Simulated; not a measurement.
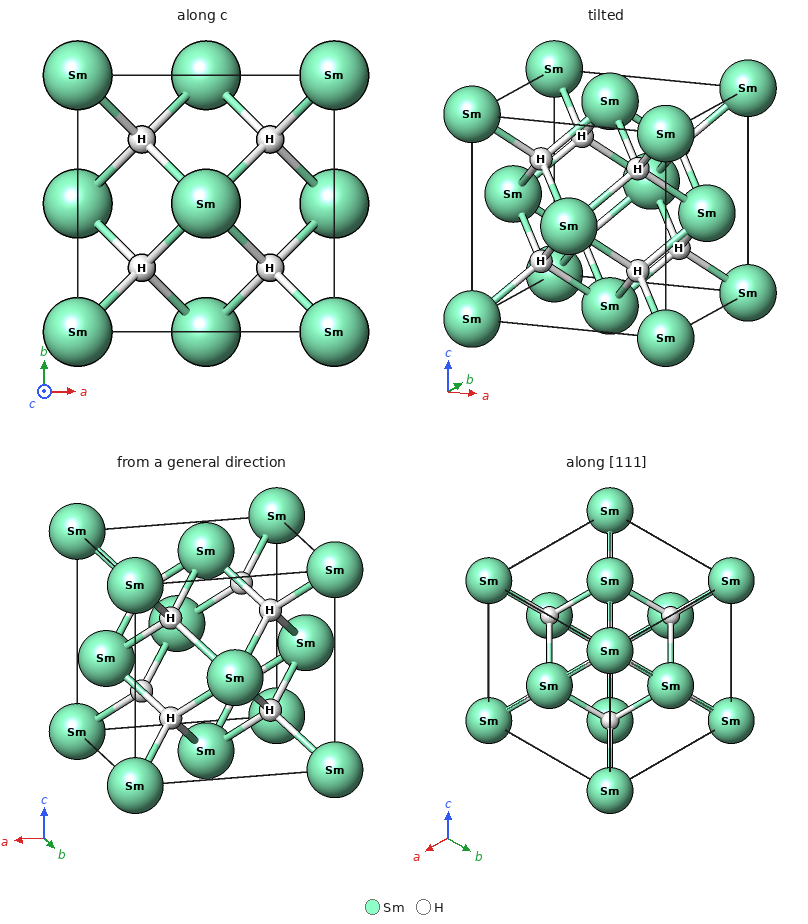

Drawn in the ball-and-stick manner and seen along the c axis, slightly off an axis, from a general direction and along [111]. One conventional unit cell is outlined, and atoms on its boundary appear in each equivalent place.

The box has a = 5.38 Å, b = 5.38 Å, c = 5.38 Å, α = 90.00°, β = 90.00°, γ = 90.00°.

> What ratio of elements does the structure have?

SmH2. The cell holds 4 Sm, 8 H, counting shared atoms by their share.

> To which lattice type does it belong?

Face-centred cubic.

> Which space group does it belong to?

Fm-3m (No. 225), with Sm on 4a and H on 8c.

> What is the name of this structure type?

Fluorite (CaF₂ type).

> What is the coordination of H?

Four Sm in a tetrahedral arrangement at about 2.3 Å.

> Describe the bonded network.

The bonds build a three-dimensional framework.

It derives from a structure type known for this compound. Earlier steps of the study may have refined or changed the cell and positions. An electronic-structure calculation with the program was run on it.

At this level of theory the cell isn't at rest (compressed, at 12 GPa), so its distances can differ from those at equilibrium, the more so the softer the solid.

Timing: the PBE+U single point with spin-orbit coupling behind this (3 atoms in its input) took 38 s of wall time on 4 threads of Arm Neoverse V1, with a peak memory of 0.81 GiB. Launch command: `dft run input.yaml --threads 4 --pin off --max-ram 9216MiB --backend cpu --events-out ev --progress --plain --runs-dir out`. The host was shared, and the program was a development build.
